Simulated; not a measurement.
**Geometry relaxation of C (part 3 of 3)**

Continued. System: C (slab, 19 atoms in the cell). Method: DFT PBE, scalar-relativistic, plane waves, PAW, spin-polarised; cutoff 420 eV, 2×2×1 k-mesh, Fermi–Dirac smearing of 0.02 eV, collinear spins. It belongs to a series of runs on one base structure; here: end point A relaxed.

Geometry of the input (Å; fractional positions):
```
7.3980  0.0000  0.0000
-3.6990  6.4069  0.0000
0.0000  0.0000  11.0000
C  0.0000  0.0000  0.0909
C  0.2222  0.1111  0.0909
C  0.0000  0.3333  0.0909
C  0.2222  0.4444  0.0909
C  -0.0000  0.6667  0.0909
C  0.2222  0.7778  0.0909
C  0.3333  0.0000  0.0909
C  0.5556  0.1111  0.0909
C  0.3333  0.3333  0.0909
C  0.5556  0.4444  0.0909
C  0.3333  0.6667  0.0909
C  0.5556  0.7778  0.0909
C  0.6667  0.0000  0.0909
C  0.8889  0.1111  0.0909
C  0.6667  0.3333  0.0909
C  0.8889  0.4444  0.0909
C  0.6667  0.6667  0.0909
C  0.8889  0.7778  0.0909
C  0.5185  0.3693  0.2236
```

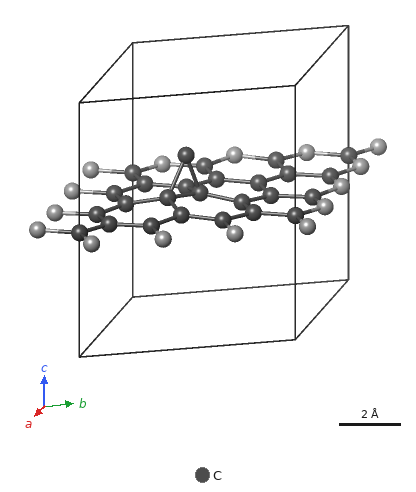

*The geometry at step 12 of the log (ball-and-stick view of the cell of the calculation, with the vacuum cut short, seen slightly off an axis; neighbours outside the cell are drawn fainter).*

## Trajectory as extended XYZ, continued
```
19
Lattice="7.3980 0.0000 0.0000 -3.6990 6.4069 0.0000 0.0000 0.0000 11.0000" Properties=species:S:1:pos:R:3:forces:R:3 step=5 energy=-4760.92850
C     0.0006    0.0012    0.9569   -0.0272  -0.0277   0.0071
C     1.2411    0.6828    0.9850   -0.0094   0.1286   0.0094
C    -1.2341    2.1379    1.0889   -0.0059  -0.0448  -0.0035
C    -0.0041    2.8446    1.0959    0.0784  -0.0682  -0.0262
C    -2.4698    4.2552    1.0007   -0.0126   0.0094   0.0086
C    -1.2337    4.9566    0.9700   -0.0011   0.0218  -0.0063
C     2.4657   -0.0339    0.9367    0.0334  -0.0355   0.0191
C     3.6886    0.6805    0.9812    0.0241   0.0508  -0.0262
C     1.2362    2.1064    1.0953    0.1281   0.0869   0.0343
C     2.4639    2.8921    1.0092   -0.0313  -0.0183   0.2340
C     0.0019    4.2552    0.9972    0.0169   0.0335   0.0045
C     1.2321    4.9910    0.9057   -0.0416   0.0226   0.0085
C     4.9289    0.0006    0.9529   -0.0107  -0.0087  -0.0024
C     6.1638    0.7122    1.0055    0.0151   0.0321  -0.0044
C     3.6927    2.1053    1.1070   -0.2040   0.0863   0.1658
C     4.9340    2.8456    1.1014   -0.0607  -0.0396  -0.0283
C     2.4651    4.3242    0.8587   -0.0104  -0.2452   0.0053
C     3.6978    4.9916    0.9088    0.0500   0.0409   0.0160
C     2.4900    2.4651    2.5030    0.0689  -0.0248  -0.4152
19
Lattice="7.3980 0.0000 0.0000 -3.6990 6.4069 0.0000 0.0000 0.0000 11.0000" Properties=species:S:1:pos:R:3:forces:R:3 step=6 energy=-4760.94978
C    -0.0002    0.0040    0.9593    0.0002   0.0080   0.0084
C     1.2433    0.6864    0.9861   -0.0632   0.0830   0.0320
C    -1.2356    2.1378    1.0969    0.0104  -0.0013   0.0007
C    -0.0010    2.8434    1.1016   -0.0262  -0.0404  -0.0147
C    -2.4718    4.2538    1.0100    0.0593  -0.0533   0.0097
C    -1.2341    4.9547    0.9695   -0.0065   0.0059   0.0068
C     2.4671   -0.0380    0.9319    0.1128  -0.0140  -0.0082
C     3.6860    0.6793    0.9744    0.0664  -0.1437  -0.0968
C     1.2422    2.1072    1.1057   -0.0759  -0.0744  -0.1621
C     2.4614    2.9027    1.0118   -0.1138   0.0926   0.0027
C     0.0023    4.2544    0.9971   -0.0493   0.0274  -0.0030
C     1.2308    4.9927    0.8960    0.0869  -0.0109  -0.0161
C     4.9268    0.0025    0.9453   -0.0780   0.0525  -0.0294
C     6.1629    0.7143    1.0062    0.0198  -0.0190   0.0037
C     3.6819    2.1037    1.1373   -0.0960  -0.0853   0.2438
C     4.9285    2.8453    1.1176    0.0217   0.0632  -0.0269
C     2.4637    4.3267    0.8447   -0.0115   0.0642  -0.0650
C     3.6970    4.9944    0.9094   -0.0755   0.0153   0.0108
C     2.5094    2.4488    2.4592    0.2185   0.0300   0.1031
19
Lattice="7.3980 0.0000 0.0000 -3.6990 6.4069 0.0000 0.0000 0.0000 11.0000" Properties=species:S:1:pos:R:3:forces:R:3 step=7 energy=-4760.95528
C    -0.0024    0.0075    0.9608    0.0631   0.0520   0.0018
C     1.2447    0.6911    0.9918    0.0074  -0.1520   0.0471
C    -1.2381    2.1368    1.1053    0.0013   0.1307   0.0009
C     0.0003    2.8402    1.1036   -0.0928  -0.0400   0.0279
C    -2.4739    4.2511    1.0210   -0.0488   0.0074  -0.0146
C    -1.2347    4.9511    0.9663   -0.0269  -0.1001   0.0032
C     2.4704   -0.0440    0.9254   -0.0770   0.2217   0.0274
C     3.6837    0.6744    0.9634    0.0416  -0.0788  -0.0498
C     1.2465    2.1060    1.1176   -0.3159   0.0508  -0.3647
C     2.4570    2.9165    1.0247   -0.1450  -0.0774  -0.4037
C     0.0010    4.2525    0.9888    0.0440   0.0380  -0.0128
C     1.2294    4.9946    0.8716   -0.0213  -0.0480  -0.0116
C     4.9232    0.0045    0.9248    0.0121   0.0229  -0.0222
C     6.1608    0.7160    1.0045    0.0253  -0.1024  -0.0107
C     3.6693    2.0980    1.1890    0.0860  -0.1477   0.0464
C     4.9223    2.8445    1.1396    0.1027   0.0474   0.0221
C     2.4614    4.3312    0.8209    0.0785   0.2093   0.0697
C     3.6946    4.9980    0.9072   -0.0205  -0.0847  -0.0234
C     2.5449    2.4442    2.4337    0.2863   0.0512   0.6671
19
Lattice="7.3980 0.0000 0.0000 -3.6990 6.4069 0.0000 0.0000 0.0000 11.0000" Properties=species:S:1:pos:R:3:forces:R:3 step=8 energy=-4760.97443
C    -0.0020    0.0063    0.9607   -0.0151   0.0106   0.0054
C     1.2424    0.6913    0.9934    0.0051  -0.0355   0.0604
C    -1.2381    2.1377    1.1001   -0.0349   0.0114   0.0077
C    -0.0022    2.8405    1.0969   -0.0367  -0.0050   0.0017
C    -2.4749    4.2513    1.0195    0.0169  -0.0325  -0.0016
C    -1.2368    4.9521    0.9665    0.0318   0.0090  -0.0050
C     2.4677   -0.0393    0.9293    0.0534   0.0263   0.0017
C     3.6837    0.6761    0.9654    0.0362  -0.2062  -0.0642
C     1.2415    2.1075    1.1068   -0.2075   0.0621  -0.3280
C     2.4564    2.9126    1.0248   -0.1927  -0.1395  -0.1624
C    -0.0003    4.2536    0.9862   -0.0072   0.0450  -0.0041
C     1.2282    4.9937    0.8726    0.0469  -0.0557  -0.0107
C     4.9232    0.0036    0.9241   -0.0281   0.0415  -0.0167
C     6.1613    0.7145    1.0017    0.0202  -0.0410  -0.0018
C     3.6716    2.0974    1.1894    0.0079  -0.0370   0.1045
C     4.9236    2.8446    1.1368    0.0708   0.0606   0.0162
C     2.4620    4.3286    0.8265    0.0124   0.1989   0.0542
C     3.6951    4.9956    0.9087   -0.0802   0.0039  -0.0195
C     2.5585    2.4466    2.4506    0.3010   0.0833   0.3621
19
Lattice="7.3980 0.0000 0.0000 -3.6990 6.4069 0.0000 0.0000 0.0000 11.0000" Properties=species:S:1:pos:R:3:forces:R:3 step=9 energy=-4761.08840
C    -0.0112    0.0025    0.9695   -0.1565   0.0393  -0.0123
C     1.2260    0.7005    1.0068    0.0700   0.2898  -0.0060
C    -1.2491    2.1399    1.0730   -0.0464  -0.3077   0.0231
C    -0.0195    2.8402    1.0319    0.0000   0.0992  -0.1998
C    -2.4836    4.2511    1.0276    0.1112   0.0109   0.0128
C    -1.2479    4.9583    0.9575    0.1080   0.1115  -0.0151
C     2.4590   -0.0237    0.9458    0.1615  -0.2616  -0.0681
C     3.6829    0.6686    0.9665   -0.1581  -0.2097   0.0553
C     1.2091    2.1206    1.0175    0.0381  -0.1919  -0.0969
C     2.4356    2.8950    1.0460   -0.2279  -0.2318   0.5655
C    -0.0126    4.2613    0.9463   -0.1456  -0.0010   0.0651
C     1.2192    4.9884    0.8551    0.0695  -0.0395  -0.0180
C     4.9162   -0.0034    0.8991    0.0061   0.0926   0.0431
C     6.1554    0.7074    0.9860    0.0250   0.1450   0.0502
C     3.6715    2.0878    1.2707   -0.0878   0.1284  -0.0414
C     4.9243    2.8467    1.1492   -0.0112   0.1363  -0.0912
C     2.4551    4.3191    0.8582    0.0358  -0.0885   0.0798
C     3.6854    4.9894    0.9327   -0.0717   0.0812   0.0166
C     2.7450    2.4646    2.5206    0.2799   0.1977  -0.3632
19
Lattice="7.3980 0.0000 0.0000 -3.6990 6.4069 0.0000 0.0000 0.0000 11.0000" Properties=species:S:1:pos:R:3:forces:R:3 step=10 energy=-4761.17012
C    -0.0258    0.0014    0.9778    0.0323  -0.0253  -0.0986
C     1.2120    0.7073    0.9937   -0.1234   0.1222  -0.2110
C    -1.2633    2.1303    1.0257   -0.1501   0.0485  -0.0770
C    -0.0364    2.8332    0.9562    0.1946   0.0997  -0.1548
C    -2.4853    4.2560    1.0207    0.0385   0.0275   0.0110
C    -1.2522    4.9631    0.9374    0.0369  -0.0624   0.0323
C     2.4539   -0.0227    0.9466   -0.2051  -0.0553   0.0295
C     3.6777    0.6519    0.9730   -0.1432   0.8282   0.2957
C     1.1852    2.1203    0.9517    0.0673  -0.2480   0.2489
C     2.4112    2.8762    1.1155   -0.2356  -0.2150   0.5181
C    -0.0259    4.2597    0.9170   -0.0201  -0.0685  -0.0095
C     1.2116    4.9741    0.8675    0.0755   0.1094   0.1168
C     4.9074   -0.0153    0.9067    0.2008  -0.0393   0.0477
C     6.1439    0.7036    0.9798   -0.0990  -0.0598   0.0237
C     3.6778    2.0942    1.2884    0.3039  -0.1753   0.0563
C     4.9221    2.8549    1.1199    0.1494  -0.2868  -0.4378
C     2.4484    4.2998    0.9397   -0.1019   0.1681  -0.3788
C     3.6749    4.9856    0.9735   -0.1140   0.1181   0.0924
C     2.9235    2.5406    2.5692    0.0933  -0.2865  -0.1050
19
Lattice="7.3980 0.0000 0.0000 -3.6990 6.4069 0.0000 0.0000 0.0000 11.0000" Properties=species:S:1:pos:R:3:forces:R:3 step=11 energy=-4761.11903 accepted=F
C    -0.0367    0.0045    0.9669    0.1992  -0.1163  -0.1463
C     1.2075    0.7049    0.9570   -0.0422  -0.3911   0.1799
C    -1.2699    2.1167    0.9788    0.2426   0.9198  -0.1397
C    -0.0336    2.8259    0.9343    0.2003  -0.2924   0.2361
C    -2.4776    4.2611    0.9912   -0.2995  -0.0363  -0.0257
C    -1.2451    4.9636    0.9210   -0.1620  -0.3667   0.1113
C     2.4506   -0.0341    0.9351   -0.0487   0.5841   0.1539
C     3.6721    0.6545    0.9914   -0.0340   0.7669   0.0957
C     1.1921    2.1008    0.9931   -0.9086   0.4010  -0.4411
C     2.4004    2.8660    1.1999   -0.0501  -0.0686  -0.3583
C    -0.0252    4.2521    0.9288    0.1750  -0.0254  -0.1618
C     1.2141    4.9689    0.9097   -0.0342   0.2189   0.3119
C     4.9078   -0.0156    0.9505   -0.1729  -0.2956  -0.1522
C     6.1344    0.7074    0.9815    0.0605  -0.4832  -0.0259
C     3.6911    2.1050    1.2188    0.0233  -0.1618   0.6709
C     4.9211    2.8559    1.0454    0.1469  -0.2451  -0.2844
C     2.4454    4.2921    1.0021   -0.1454   0.6380  -0.6973
C     3.6682    4.9911    0.9910    0.1416  -0.2931   0.0361
C     2.9439    2.5935    2.5634    0.7083  -0.7528   0.6356
19
Lattice="7.3980 0.0000 0.0000 -3.6990 6.4069 0.0000 0.0000 0.0000 11.0000" Properties=species:S:1:pos:R:3:forces:R:3 step=12 energy=-4761.22155
C    -0.0311    0.0029    0.9697    0.0242  -0.0673  -0.0849
C     1.2049    0.7097    0.9837   -0.0129  -0.2373  -0.0829
C    -1.2664    2.1281    1.0046    0.0315   0.1745  -0.1122
C    -0.0349    2.8310    0.9423    0.0643   0.1632  -0.0614
C    -2.4842    4.2557    1.0114   -0.1518   0.0135  -0.0148
C    -1.2523    4.9637    0.9345    0.0422   0.0137   0.0321
C     2.4472   -0.0188    0.9501    0.0264  -0.0068   0.0478
C     3.6740    0.6655    0.9854   -0.0711  -0.0447   0.0950
C     1.1818    2.1125    0.9642   -0.0599   0.1481   0.0897
C     2.4006    2.8684    1.1538    0.0177   0.1796   0.4048
C    -0.0258    4.2600    0.9164   -0.0196  -0.0750  -0.0312
C     1.2123    4.9781    0.8753   -0.0386   0.0825   0.0970
C     4.9092   -0.0099    0.9155   -0.2307  -0.0849   0.0048
C     6.1403    0.7043    0.9763    0.0282  -0.0637  -0.0074
C     3.6825    2.0884    1.2916    0.3940   0.3180  -0.0422
C     4.9234    2.8502    1.0912    0.0319  -0.0685  -0.3057
C     2.4446    4.3018    0.9452   -0.1116  -0.1740  -0.1932
C     3.6699    4.9887    0.9756    0.0933  -0.0904   0.0349
C     2.9645    2.5340    2.5733   -0.0576  -0.1804   0.1300
19
Lattice="7.3980 0.0000 0.0000 -3.6990 6.4069 0.0000 0.0000 0.0000 11.0000" Properties=species:S:1:pos:R:3:forces:R:3 step=13 energy=-4761.28194
C    -0.0378    0.0008    0.9442   -0.1169   0.0626  -0.0315
C     1.1984    0.7097    0.9868    0.0578  -0.1462  -0.0558
C    -1.2675    2.1319    0.9443   -0.0835   0.0222  -0.0579
C    -0.0331    2.8355    0.9197    0.1683   0.0013   0.0209
C    -2.4890    4.2581    0.9858   -0.1588   0.0737   0.0004
C    -1.2554    4.9676    0.9162    0.1566  -0.0928   0.0490
C     2.4429   -0.0155    0.9585   -0.0782   0.0703   0.0482
C     3.6689    0.6709    0.9944    0.1100  -0.1316  -0.0492
C     1.1785    2.1153    1.0061   -0.2080   0.0823  -0.1078
C     2.3922    2.8714    1.2534    0.0970   0.0387   0.3985
C    -0.0286    4.2621    0.9049   -0.2465   0.0983   0.0250
C     1.2072    4.9789    0.8849    0.0758  -0.0974   0.0353
C     4.9005   -0.0089    0.9017   -0.1615   0.1075  -0.0009
C     6.1349    0.7053    0.9363    0.1639  -0.0799   0.0512
C     3.6998    2.0936    1.3064    0.1227   0.1547   0.1498
C     4.9235    2.8527    1.0411    0.1487  -0.0900  -0.1762
C     2.4358    4.2970    0.9798   -0.1142   0.0505  -0.1133
C     3.6626    4.9845    0.9750    0.1339  -0.0808  -0.0190
C     3.0268    2.5035    2.6204   -0.0671  -0.0433  -0.1661
19
Lattice="7.3980 0.0000 0.0000 -3.6990 6.4069 0.0000 0.0000 0.0000 11.0000" Properties=species:S:1:pos:R:3:forces:R:3 step=14 energy=-4761.26801 accepted=F
C    -0.0431   -0.0010    0.9044    0.2212  -0.0716   0.0344
C     1.1951    0.7107    0.9790   -0.0631  -0.0461  -0.0347
C    -1.2679    2.1320    0.8786    0.2511  -0.1027   0.0009
C    -0.0265    2.8383    0.8840   -0.3276   0.0888  -0.0096
C    -2.4936    4.2586    0.9643    0.0075   0.0688   0.0108
C    -1.2569    4.9700    0.8947   -0.1175   0.0817   0.0450
C     2.4398   -0.0098    0.9631   -0.0292  -0.0561   0.0556
C     3.6713    0.6726    1.0068   -0.1142   0.3899   0.1028
C     1.1707    2.1197    1.0304    0.4098   0.0156   0.0524
C     2.3742    2.8818    1.4020   -0.5425   0.1856  -0.5122
C    -0.0337    4.2654    0.8807    0.0746  -0.0007   0.0925
C     1.2056    4.9764    0.8701   -0.2913   0.1020  -0.0163
C     4.8949   -0.0049    0.8672    0.2081  -0.1299   0.0342
C     6.1343    0.7043    0.8850   -0.1091   0.0793   0.0605
C     3.7290    2.0909    1.3906    0.4349  -0.2606  -0.4169
C     4.9293    2.8506    1.0097   -0.3729  -0.0659   0.1480
C     2.4262    4.2968    1.0082    0.2281  -0.3445   0.1701
C     3.6583    4.9787    0.9644    0.0611   0.0604   0.0062
C     3.0534    2.4831    2.6767    0.0712   0.0062   0.1769
19
Lattice="7.3980 0.0000 0.0000 -3.6990 6.4069 0.0000 0.0000 0.0000 11.0000" Properties=species:S:1:pos:R:3:forces:R:3 step=15 energy=-4761.30141
C    -0.0398   -0.0011    0.9191   -0.0643   0.0666  -0.0059
C     1.1968    0.7088    0.9774    0.0196   0.1180  -0.0106
C    -1.2658    2.1313    0.9071    0.0677  -0.0139  -0.0087
C    -0.0307    2.8386    0.9059   -0.0138  -0.0441  -0.0256
C    -2.4919    4.2588    0.9694   -0.0724  -0.0662   0.0389
C    -1.2568    4.9693    0.9157    0.1096  -0.0500  -0.0212
C     2.4410   -0.0130    0.9667    0.0385   0.0857   0.0467
C     3.6719    0.6707    1.0053   -0.0872   0.0758   0.0360
C     1.1742    2.1186    1.0143   -0.0118  -0.1024  -0.0115
C     2.3836    2.8775    1.3277    0.0169  -0.1111  -0.1034
C    -0.0343    4.2655    0.9070   -0.1086   0.0746   0.0327
C     1.2038    4.9780    0.8890   -0.0169  -0.0019  -0.0207
C     4.8978   -0.0074    0.8934    0.0318  -0.0513  -0.0079
C     6.1362    0.7038    0.9126    0.1134  -0.0528   0.0115
C     3.7196    2.0929    1.3381   -0.1312   0.1160  -0.0431
C     4.9284    2.8505    1.0145   -0.0620   0.0517   0.0407
C     2.4296    4.2966    0.9919    0.1296   0.0397   0.0574
C     3.6615    4.9807    0.9628   -0.0650  -0.0908   0.0196
C     3.0356    2.4940    2.6422    0.1062  -0.0435  -0.0249
19
Lattice="7.3980 0.0000 0.0000 -3.6990 6.4069 0.0000 0.0000 0.0000 11.0000" Properties=species:S:1:pos:R:3:forces:R:3 step=16 energy=-4761.30485
C    -0.0415    0.0001    0.9220    0.0955  -0.0715   0.0060
C     1.1963    0.7115    0.9747   -0.0282  -0.0636   0.0159
C    -1.2651    2.1308    0.9040   -0.0695   0.0319   0.0161
C    -0.0322    2.8376    0.9045    0.0470   0.0133   0.0133
C    -2.4942    4.2579    0.9753    0.0648   0.0519  -0.0041
C    -1.2557    4.9694    0.9222   -0.0997   0.0542   0.0115
C     2.4414   -0.0099    0.9715   -0.0255  -0.0466  -0.0083
C     3.6697    0.6741    1.0019    0.0613  -0.0442  -0.0017
C     1.1738    2.1168    1.0108   -0.0480   0.0770  -0.0277
C     2.3855    2.8743    1.3200   -0.0610  -0.0862  -0.0107
C    -0.0375    4.2667    0.9138    0.0727  -0.0276  -0.0109
C     1.2027    4.9783    0.8955    0.0154  -0.0407   0.0055
C     4.8976   -0.0077    0.8964   -0.0171   0.0235   0.0122
C     6.1385    0.7028    0.9141   -0.0880   0.0168  -0.0139
C     3.7152    2.0976    1.3212    0.0241   0.0148  -0.0172
C     4.9259    2.8523    1.0098    0.1099  -0.0484  -0.0219
C     2.4307    4.2959    0.9991   -0.0536   0.0699   0.0059
C     3.6596    4.9790    0.9706   -0.0005   0.0724  -0.0064
C     3.0499    2.4868    2.6325    0.0004   0.0029   0.0364
19
Lattice="7.3980 0.0000 0.0000 -3.6990 6.4069 0.0000 0.0000 0.0000 11.0000" Properties=species:S:1:pos:R:3:forces:R:3 step=17 energy=-4761.30587
C    -0.0412   -0.0009    0.9238   -0.0093  -0.0006  -0.0070
C     1.1949    0.7103    0.9747    0.0153   0.0045  -0.0032
C    -1.2656    2.1315    0.9038    0.0031  -0.0001  -0.0074
C    -0.0320    2.8383    0.9042   -0.0004   0.0004  -0.0068
C    -2.4925    4.2596    0.9738   -0.0182  -0.0044   0.0040
C    -1.2564    4.9708    0.9233    0.0066  -0.0060  -0.0076
C     2.4406   -0.0101    0.9714   -0.0011   0.0227   0.0088
C     3.6702    0.6735    1.0016   -0.0052   0.0055   0.0120
C     1.1721    2.1172    1.0073    0.0071  -0.0055   0.0055
C     2.3843    2.8714    1.3188   -0.0039  -0.0143  -0.0013
C    -0.0366    4.2668    0.9146   -0.0008   0.0042   0.0027
C     1.2028    4.9775    0.8990    0.0060   0.0051   0.0005
C     4.8971   -0.0077    0.8988    0.0098  -0.0038  -0.0040
C     6.1369    0.7030    0.9144   -0.0030  -0.0070   0.0052
C     3.7164    2.0985    1.3177    0.0010   0.0183   0.0001
C     4.9283    2.8528    1.0062   -0.0064   0.0012   0.0028
C     2.4300    4.2965    1.0026    0.0033  -0.0051   0.0063
C     3.6597    4.9798    0.9719   -0.0007  -0.0123   0.0042
C     3.0517    2.4854    2.6320   -0.0032  -0.0028  -0.0146
19
Lattice="7.3980 0.0000 0.0000 -3.6990 6.4069 0.0000 0.0000 0.0000 11.0000" Properties=species:S:1:pos:R:3:forces:R:3 step=18 energy=-4761.30587
C    -0.0412   -0.0009    0.9238   -0.0093  -0.0007  -0.0070
C     1.1949    0.7103    0.9747    0.0153   0.0045  -0.0032
C    -1.2656    2.1315    0.9038    0.0031  -0.0001  -0.0074
C    -0.0320    2.8383    0.9042   -0.0004   0.0004  -0.0068
C    -2.4925    4.2596    0.9738   -0.0182  -0.0043   0.0040
C    -1.2564    4.9708    0.9233    0.0066  -0.0060  -0.0076
C     2.4406   -0.0101    0.9714   -0.0011   0.0227   0.0088
C     3.6702    0.6735    1.0016   -0.0052   0.0055   0.0120
C     1.1721    2.1172    1.0073    0.0071  -0.0054   0.0055
C     2.3843    2.8714    1.3188   -0.0039  -0.0143  -0.0014
C    -0.0366    4.2668    0.9146   -0.0008   0.0041   0.0027
C     1.2028    4.9775    0.8990    0.0061   0.0051   0.0005
C     4.8971   -0.0077    0.8988    0.0098  -0.0037  -0.0040
C     6.1369    0.7030    0.9144   -0.0030  -0.0070   0.0052
C     3.7164    2.0985    1.3177    0.0011   0.0183   0.0000
C     4.9283    2.8528    1.0062   -0.0064   0.0012   0.0028
C     2.4300    4.2965    1.0026    0.0033  -0.0051   0.0063
C     3.6597    4.9798    0.9719   -0.0007  -0.0124   0.0042
C     3.0517    2.4854    2.6320   -0.0032  -0.0028  -0.0145
```

## Key numbers

```tsv
quantity	value
outcome	converged
electrons treated	76
free energy	−4761.3059 eV
Fermi energy	−1.223 eV
net moment of the cell	0.50 μB
integrated absolute moment	0.56 μB
final volume	521.38 Å³
largest force (length of the vector) at the end	0.024 eV/Å
wall time	1.9 min (CPU time 3.8 min)
peak memory	0.91 GiB
```

## Notes

The k-point mesh may be coarse for a cell of this size, so the results may not be converged.

Hardware used: 2 threads of Intel Xeon Platinum 8581C (Emerald Rapids). The host was shared, and the program was a development build.
